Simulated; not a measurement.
Band-structure calculation of BaF2

BaF2 (3 atoms in the cell), computed with DFT, r2SCAN, plane waves, PAW, no spin polarisation.

The structure was built on a prototype by a generator. The geometry comes from this level: r2SCAN (a point of a series of strains). It belongs to a series of runs on one base structure; here: hydrostatic strain +3.0%. Figures and captions count atoms from 1; the log counts them from 0 in places.

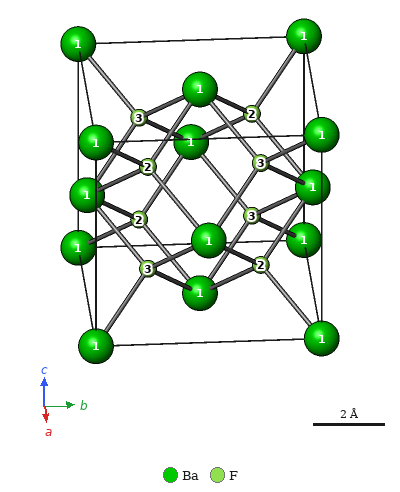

The structure (ball-and-stick view of the cell 4 times as large as that of the calculation, set on its symmetry axes, seen at an oblique angle; atoms are numbered from 1 in the order of the input).

## Summary

- outcome: converged
- space group (tolerance 0.01 Å): Fm-3m (225)
- electrons treated: 24
- free energy: −7590.6425 eV
- Fermi energy: 1.882 eV
- gap on the k-point mesh: 7.04 eV
- pressure: −4.33 GPa
- largest force (length of the vector): under 0.001 eV/Å
- hardware: 4 threads of an Arm (aarch64) CPU, shared host
- wall time: 3.3 s (CPU time 12 s)
- peak memory: 0.55 GiB

## Input
```yaml
crystal:
  lattice:
    - [0.0, 3.1885301031, 3.1885301031]
    - [3.1885301031, 0.0, 3.1885301031]
    - [3.1885301031, 3.1885301031, 0.0]
  atoms:
    - { symbol: Ba, position: [0.0, 0.0, 0.0] }
    - { symbol: F, position: [0.25, 0.25, 0.25] }
    - { symbol: F, position: [0.75, 0.75, 0.75] }
kpoints:
  mp_grid: { grid: [8, 8, 8] }
  band_path:
    path:
      - [0.0, 0.0, 0.0]
      - [0.5, 0.0, 0.5]
      - [0.625, 0.25, 0.625]
      - [0.375, 0.375, 0.75]
      - [0.5, 0.5, 0.5]
      - [0.5, 0.25, 0.75]
      - [0.0, 0.21875, -0.21875]
    npoints: 1
hamiltonian:
  xc: r2scan
scf:
  occupations: { method: fixed }
  n_extra_bands: 4
output:
  forces: true
  stress: true
  eigenvalues: true
```

Command:
```bash
dft run input.yaml --threads 4 --pin off --max-ram 3686MiB --backend cpu --events-out ev --progress --plain --runs-dir out
```

## Log
```
scf.n_extra_bands = 4 over 12 filled bands (N_el = 24.0): the run solves 16 bands
Engine: dft, aarch64-unknown-linux-gnu
Pseudopotentials: kind: paw
Pseudopotential: Ba, paw, valence charge 10, recommended cutoff 500 eV (meta_gga), Ba.paw
Pseudopotential: F, paw, valence charge 7, recommended cutoff 500 eV (meta_gga), F.paw
Functional definition: r2SCAN
  parameter k0 = 0.174
  parameter k1 = 0.065
  parameter a1 = 4.9479
  exchange = r2scan_x(k0 = k0, k1 = k1, a1 = a1)
  correlation = r2scan_c
Crystal: 3 atoms, lattice volume = 64.834 Å³
Basis set: ecut = 500 eV, 1639 PW (Γ), exchange–correlation on 144×144×144 points (64 copies of the dense FFT grid, shifted against one another)
Bands: 16, of which v1, the nominal top of the filled ones, is band 12 counted from 1 (11 counted from 0)
Symmetry: 48 space group operations
Space group: Fm-3m (ITA 225), of the structure as read, at distance tolerance 4.0e-5 Å
k-points: 29 of 512
Non-local potential: Ba, projectors of the file, l = 0: 3, l = 1: 2, l = 2: 2, l = 3: 2
Non-local potential: F, projectors of the file, l = 0: 2, l = 1: 2, l = 2: 1
PAW form: soft (Blöchl's): semilocal exchange-correlation on the pseudo side does not see the compensation charge
PAW frozen core: Ba, regenerated for the run's functional (the file was generated under x = pbe(κ = 0.804, μ = 0.2195149727645171), c = pbe(β = 0.06672455060314922))
PAW frozen core: F, regenerated for the run's functional (the file was generated under x = pbe(κ = 0.804, μ = 0.2195149727645171), c = pbe(β = 0.06672455060314922))
PAW one-centre angular grid: Ba, 302 points (default); XC on 160 Gauss nodes
PAW one-centre angular grid: F, 302 points (default); XC on 160 Gauss nodes
Initial density: superposition of atomic densities (neutral atoms: chi_scale 0, normalization atom), corrected by the library's trained network
Initial wavefunctions: pseudopotential atomic-orbital guess
Functional: x = r2scan, c = r2scan; τ floored in thin density (d = 2e-4 eV/Å³)
SCF iter   1: F=—  HF=-7590.566120 eV  |F-HF|=—  |Δ(HF+E_count)|=         —  Δρ=9.08e-3  dr2=5.90e-2  dr2_τ=5.77e-2  ethr=1.77e-3  ⟨swp⟩=5.0  Hψ=2453  notcnv=0  defer=39
preconditioner: auto → none  [insulator: Δε(μ)=7.388 eV  Ē_g=17.529 eV  n_scr=14 (ndim 8)  ℏωp=22.6 eV  f_vac=0.148  ε∞_Penn≈2.7]
SCF iter   2: F=—  HF=-7590.645751 eV  |F-HF|=—  |Δ(HF+E_count)|=   7.96e-2  Δρ=6.96e-3  dr2=1.24e-2  dr2_τ=2.70e-3  ethr=2.46e-4  ⟨swp⟩=3.0  Hψ=1175  notcnv=0  defer=45
SCF iter   3: F=—  HF=-7590.642638 eV  |F-HF|=—  |Δ(HF+E_count)|=   3.11e-3  Δρ=1.62e-3  dr2=7.96e-4  dr2_τ=1.62e-4  ethr=5.16e-5  ⟨swp⟩=2.4  Hψ=814  notcnv=0  defer=52
SCF iter   4: F=—  HF=-7590.642495 eV  |F-HF|=—  |Δ(HF+E_count)|=   1.43e-4  Δρ=3.20e-4  dr2=2.15e-5  dr2_τ=5.00e-6  ethr=3.32e-6  ⟨swp⟩=2.8  Hψ=824  notcnv=0  defer=54
SCF iter   5: F=—  HF=-7590.642504 eV  |F-HF|=—  |Δ(HF+E_count)|=   8.87e-6  Δρ=2.22e-5  dr2=1.88e-7  dr2_τ=3.51e-8  ethr=8.96e-8  ⟨swp⟩=2.0  Hψ=812  notcnv=0  defer=53
SCF iter   6: F=-7590.642505 eV  HF=-7590.642505 eV  |F-HF|=2.46e-9  |Δ(HF+E_count)|=   4.37e-7  Δρ=4.14e-6  dr2=6.35e-9  dr2_τ=6.63e-10  ethr=4.17e-10  ⟨swp⟩=7.7  Hψ=3056  notcnv=0
SCF 1 converged in 6 iterations: F = -7590.642505 eV  dr2 = 6.35e-9
  greatest PAW one-centre occupation: 0.948 electrons in one spin orbital (limit 2), on the Ba atom at site 0 (counted from 0), in its partial waves of l = 0
NSCF: frozen V_eff on 7 k-points
SCF converged after 6 iterations
Free energy (F): -7590.642505 eV
Harris-Foulkes:  -7590.642505 eV  (|F-HF|=2.46e-9)
Internal energy: -7590.642505 eV  (E = F + TS)
E sigma→0 (E₀):  -7590.642505 eV
Fermi energy:    1.881658 eV
--- Per-component energies (eV) ---
  E_band       = -138.630506
  E_kinetic    = 584.308906
  E_local      = -1612.415020  (includes V_loc(G=0)·N_el)
  E_nonlocal   = 200.628382
  E_hartree    = 609.880085
  E_xc         = -317.142522
  E_vxc        = -382.656832  (∫ρ·V_xc dr)
  E_paw        = -5656.900831  (= ΣΔE_a)
  E_vpaw       = -173.185145  (= ΣTr[D̂ρ^β])
  E_aug_tail   = 0.001985  (compensation charges beyond the density's cutoff)
  E_vtau       = 24.929652  (kinetic-family band-sum trace: ∫τ·v_τ [+ j·A + Jᵃ·Aᵃ] dr)
  E_ewald      = -1399.011123
  E_core_change = 0.007633  (= ΣΔE_core)
  E_smearing   = -0.000000  (= −TS)
  E_closure    = 0.000000  (closes the sum)
  Σ components = -7590.642505   (vs F -7590.642505, Δ=0.00e0)
--- Forces (eV/Å), atoms counted from 1 ---
  atom   1  Ba    -0.00000000     0.00000000     0.00000000
  atom   2  F      0.00000000     0.00000000    -0.00000000
  atom   3  F      0.00000000    -0.00000000     0.00000000
  max |Σ_I F_I| component: 1.16e-17 eV/Å
--- Stress (GPa, compression-positive) ---
       -4.325470      -0.000000      -0.000000
       -0.000000      -4.325470      -0.000000
       -0.000000      -0.000000      -4.325470
  P = ⅓ Tr σ = -4.3255 GPa (-43.255 kbar)
--- Band table (eV; the first three rows and the last of 29) ---
  k-point 0: bands = ["-21.9024", "-18.0830", "-18.0531", "-6.3902", "-6.3902", "-6.3902", "0.6588", "0.6588", "0.6588", "1.8250", "1.8250", "1.8250", "8.9252", "11.5157", "11.5157", "13.5100"]
  k-point 1: bands = ["-21.8804", "-18.0942", "-18.0787", "-6.4117", "-6.4074", "-6.4074", "0.7128", "0.7128", "0.7860", "1.7354", "1.8052", "1.8052", "9.2455", "11.4897", "11.4897", "13.3226"]
  k-point 2: bands = ["-21.8256", "-18.1529", "-18.1105", "-6.4600", "-6.4481", "-6.4481", "0.8411", "0.8411", "1.0954", "1.5484", "1.7611", "1.7611", "9.9970", "11.4493", "11.4493", "12.8786"]
  k-point 28: bands = ["-21.6890", "-18.2417", "-18.2417", "-6.6815", "-6.4820", "-6.4820", "0.8490", "1.2964", "1.5715", "1.5715", "1.6759", "1.7489", "9.7334", "11.9809", "12.1296", "12.1296"]
```

## File bands.tsv
```
# k_distance	band_0	band_1	band_2	band_3	band_4	band_5	band_6	band_7	band_8	band_9	band_10	band_11	band_12	band_13	band_14	band_15
# fermi_ev = 1.881658
# lock_threshold_ev = 1e-6
# [0, 0, 0] at k_distance = 0.000000
# [0.5, 0, 0.5] at k_distance = 0.985279
# [0.625, 0.25, 0.625] at k_distance = 1.333628
# [0.375, 0.375, 0.75] at k_distance = 1.936986
# [0.5, 0.5, 0.5] at k_distance = 2.540344
# [0.5, 0.25, 0.75] at k_distance = 3.237042
# [0, 0.21875, -0.21875] at k_distance = 4.797337
# levels_relative_to = fermi_ev
# free_energy_ev = -7590.642505
# largest_residual_norms_ev = 1.365e-3 6.681e-4 6.047e-4 3.359e-4 9.321e-4 1.697e-3 1.305e-3 1.842e-3 1.942e-3 1.652e-3 2.017e-3 1.534e-3 1.459e-3 2.759e-3 2.757e-3 3.462e-3
0.000000	-23.784106	-19.964644	-19.934750	-8.271857	-8.271857	-8.271857	-1.222906	-1.222906	-1.222906	-0.056641	-0.056641	-0.056641	7.043552	9.634024	9.634024	11.628349
0.985279	-23.570773	-20.191143	-20.054043	-8.553587	-8.553587	-8.176664	-1.275270	-0.354048	-0.354048	-0.250348	-0.250348	-0.086510	7.584416	9.461806	10.932259	12.215843
1.333628	-23.575525	-20.152763	-20.086182	-8.508715	-8.500010	-8.270887	-1.081446	-0.508736	-0.401517	-0.351482	-0.148116	-0.117037	7.845221	9.777576	10.222199	10.965978
1.936986	-23.575525	-20.152763	-20.086182	-8.508715	-8.500010	-8.270887	-1.081446	-0.508736	-0.401517	-0.351482	-0.148116	-0.117037	7.845221	9.777576	10.222199	10.965978
2.540344	-23.625813	-20.136756	-20.022343	-8.402650	-8.385654	-8.385654	-0.869850	-0.869850	-0.543091	-0.340856	-0.168392	-0.168392	9.481949	9.553567	9.553567	9.632224
3.237042	-23.570698	-20.123401	-20.123401	-8.563199	-8.363708	-8.363708	-1.032664	-0.585226	-0.310184	-0.310184	-0.205784	-0.132798	7.851732	10.099212	10.247966	10.247967
4.797337	-23.650042	-20.074702	-20.045296	-8.390112	-8.378201	-8.360264	-0.864747	-0.847683	-0.608948	-0.517797	-0.261906	0.003532	8.463295	9.471294	9.786791	10.654327
```

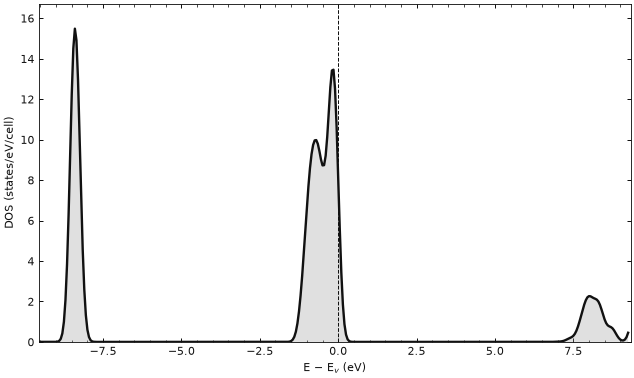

Density of states (the curve is built from the levels of the k mesh with Gaussians 0.3 eV wide, which also blur the band edges), with energies from the valence-band top. There is a gap of 7.04 eV on the k-point mesh. Small ripples come from the finite k-point mesh.
